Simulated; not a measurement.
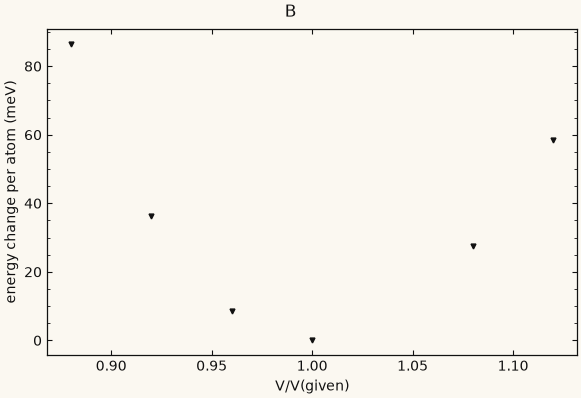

Plotted: energy change per atom against V/V(given) for B, space group Pm-3m (No. 221).

Starting cell:
```cif
data_structure
_symmetry_space_group_name_H-M 'P 1'
_symmetry_Int_Tables_number 1
_cell_length_a 1.8839
_cell_length_b 1.8839
_cell_length_c 1.8839
_cell_angle_alpha 90.000
_cell_angle_beta 90.000
_cell_angle_gamma 90.000
_cell_volume 6.69
loop_
_atom_site_label
_atom_site_type_symbol
_atom_site_fract_x
_atom_site_fract_y
_atom_site_fract_z
_atom_site_occupancy
B1 B 0.00000 0.00000 0.00000 1
```

Method: plane-wave DFT, scalar-relativistic PAW made under PBE with cores redone for the functional, no dispersion; the given relaxed cell is scaled uniformly, energy at zero smearing counts from the unscaled cell, pressure at the given Fermi-Dirac smearing is positive in compression. Level: PBE, no spin polarisation.

```json
{"setting": "wave cutoff", "value": "420 eV"}
{"setting": "smearing width", "value": "0.1 eV"}
{"setting": "k mesh", "value": "19×19×19"}
```

V(given) is 6.69 Å³/atom.

The point at V/V(given) 1.04 is left out of the plot. What does the calculation give there?

```json
{"V/V(given)": "1.04", "energy change per atom (meV)": "7.18"}
```

Time and hardware: 7 timed runs behind this (PBE equation of state) took 1.5 to 2.6 s of wall time each (median 1.7 s), on one thread of Intel Xeon Platinum 8259CL (Skylake/Cascade Lake). Launch command: `dft run input.yaml --threads 1 --pin off --max-ram 3584MiB --backend cpu --events-out ev --progress --plain --runs-dir out`. The hosts were shared, so the times are rough. The program was a development build.
